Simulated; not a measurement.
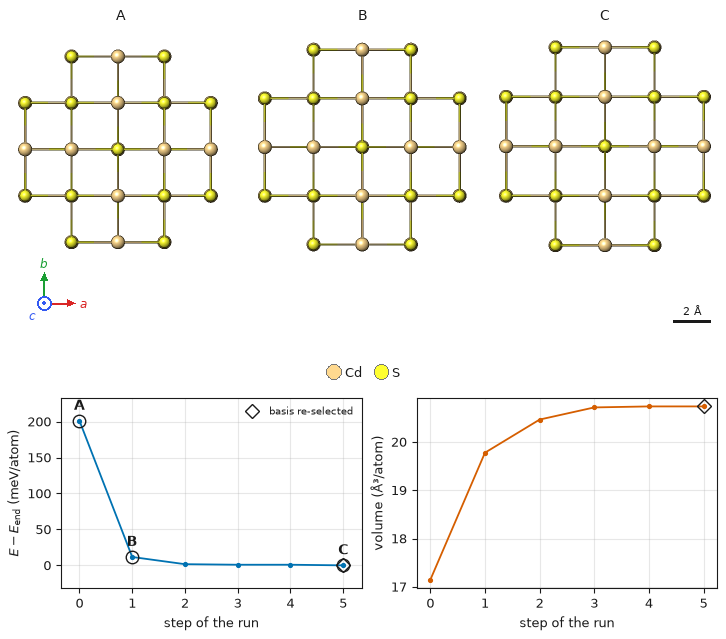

Frames of a relaxation of a crystal of CdS (built on the rocksalt type), marked on the history of the run. The picture is a ball-and-stick view of the conventional cell (4 times the calculation's cell), seen along the c axis. Lengths and directions refer to the drawn axes.

Level of theory: DFT, PBE, plane waves, PAW.

The input:
```yaml
crystal:
  lattice:
    - [0.0, 2.578593, 2.578593]
    - [2.578593, 0.0, 2.578593]
    - [2.578593, 2.578593, 0.0]
  atoms:
    - { symbol: Cd, position: [0.0, 0.0, 0.0] }
    - { symbol: S, position: [0.5, 0.5, 0.5] }
kpoints:
  mp_grid: { grid: [8, 8, 8] }
hamiltonian:
  xc: pbe
scf:
  occupations: { method: fermi_dirac, width: 0.02 }
relax:
  f_tol: 0.005
  cell: {}
```

Run as
```bash
dft run input.yaml --threads 2 --pin off --max-ram 2211MiB --backend cpu --events-out ev --progress --plain --runs-dir out
```

**Describe the path.**

The energy falls by 201 meV per atom in 4 accepted moves (5 points after the start). All forces vanish by symmetry, so only the cell relaxes. Pressure: 21.45 GPa at the start and 0.01 GPa at the end. The SCF was repeated once at an unchanged geometry on a basis and grid sized afresh for the cell, which shifted the energy by 0.9 meV per atom at most. The atoms keep their places relative to the cell (all moves are under 0.005 Å). The drawn cell changes as follows: a = b = c 5.157 → 5.495 Å (+6.5 %); the volume changes by +20.9 %. Near-neighbour distances that change, for instance: Cd1–S2 2.579 → 2.747 Å. The space group stays Fm-3m (No. 225). Cost: 3.2 s on 2 threads of Arm Neoverse V1 (shared host), peak memory 0.3 GiB. Energy changes below include the shifts from bases selected anew. From step 0 to 1: volume +15.3 %, energy −189 meV per atom. From step 1 to 5: volume +4.8 %, energy −11.6 meV per atom.
